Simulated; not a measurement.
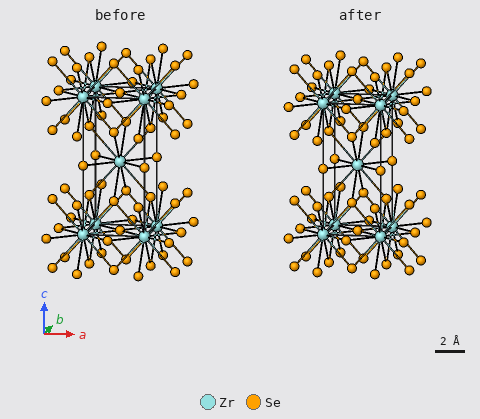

The structure of crystalline ZrSe3 (built on the TiAl3 (D0_22)_139 type) (coarse preliminary run) before (left) and after (right) a relaxation, at one scale.

Style: ball-and-stick. Shown: the conventional cell (2 times the calculation's cell), slightly off an axis. Lengths and directions refer to the drawn axes.

Case: TiAl3 (D0_22) type (I4/mmm, No. 139).

Method: DFT PBE, scalar-relativistic, plane waves, PAW.

Input file:
```yaml
crystal:
  lattice:
    - [-2.205410407, 2.205410407, 4.9263712988]
    - [2.205410407, -2.205410407, 4.9263712988]
    - [2.205410407, 2.205410407, -4.9263712988]
  atoms:
    - { symbol: Zr, position: [0.0, 0.0, 0.0] }
    - { symbol: Se, position: [0.5, 0.5, 0.0] }
    - { symbol: Se, position: [0.25, 0.75, 0.5] }
    - { symbol: Se, position: [0.75, 0.25, 0.5] }
basis:
  ecutwfc: 420
kpoints:
  mp_grid: { grid: [6, 6, 6] }
hamiltonian:
  xc: pbe
scf:
  occupations: { method: gaussian, width: 0.1 }
  lower_state_search: "off"
output:
  forces: true
  stress: true
  eigenvalues: true
relax:
  adjacent_minimum: "off"
  f_tol: 0.04
  max_steps: 70
  cell: { stress_tol: 0.4 }
```

Run as
```bash
dft run input.yaml --threads 1 --pin off --max-ram 2560MiB --backend cpu --events-out ev --progress --plain --runs-dir out
```

Q: Summarise the run.

A: The atoms keep their places relative to the cell (all moves are under 0.005 Å). The drawn cell changes as follows: a = b 4.411 → 4.133 Å (−6.3 %), c 9.853 → 9.403 Å (−4.6 %); the volume changes by −16.2 %. Among the contacts that change: Zr1–Se2 3.119 → 2.922 Å, Zr1–Se3 3.306 → 3.130 Å. The space group stays I4/mmm (No. 139). Over 3 accepted moves (4 points after the start) the energy falls by 159 meV per atom. All forces vanish by symmetry, so only the cell relaxes. The pressure goes from −10.99 to −0.07 GPa. At 1 point the geometry stayed and the basis and grid were re-selected for the new cell (energy shift of 0.3 meV per atom at most each time). The run took 17 s on 1 thread of Intel(R) Xeon(R) 6975P-C (Granite Rapids), with other jobs on the host, peak memory 0.49 GiB.
